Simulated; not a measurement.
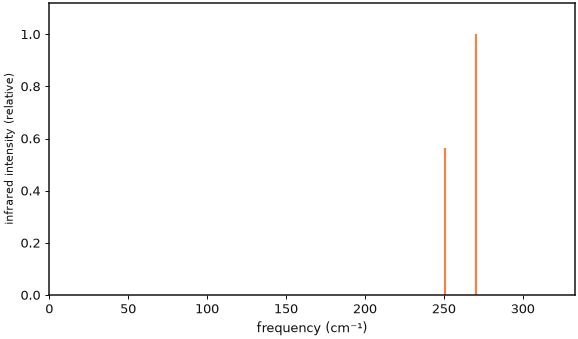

Plotted: infrared spectrum of the zone-centre phonons for NaF, space group P6_3/mmc (No. 194) (cell built by us, not taken from a database). The spectrum is scaled to its strongest line. These are zero-field (TO) frequencies; inactive modes don't show.

Starting cell:
```
CELL_PARAMETERS angstrom
3.89301 0.00000 0.00000
-1.94650 3.37144 0.00000
0.00000 0.00000 4.58435
ATOMIC_POSITIONS crystal
Na 0.33333 0.66667 0.93750
Na 0.66667 0.33333 0.43750
F 0.33333 0.66667 0.43750
F 0.66667 0.33333 0.93750
```

Method: perturbation theory at the zone centre of a relaxed insulator, optical modes (intensities summed over a level), dielectric tensors and Born charges, a negative frequency is imaginary, spin-unpolarised plane waves. Level: PBEsol.

periodic directions 3; potentials PAW; wave cutoff 420 eV; k mesh 6×6×6.

> Which are the strongest infrared lines?

The strongest infrared line is at 270.5 cm⁻¹, followed by 250.9 (57 % of it).

Time and hardware: the PBEsol phonon run behind this took 53 s (wall time) on 2 threads of Arm Neoverse N1, with a peak memory of 0.56 GiB. Launch command: `dft run input.yaml --threads 2 --pin off --max-ram 2211MiB --backend cpu --events-out ev --progress --plain --runs-dir out`. The host was shared, and the program was a development build.
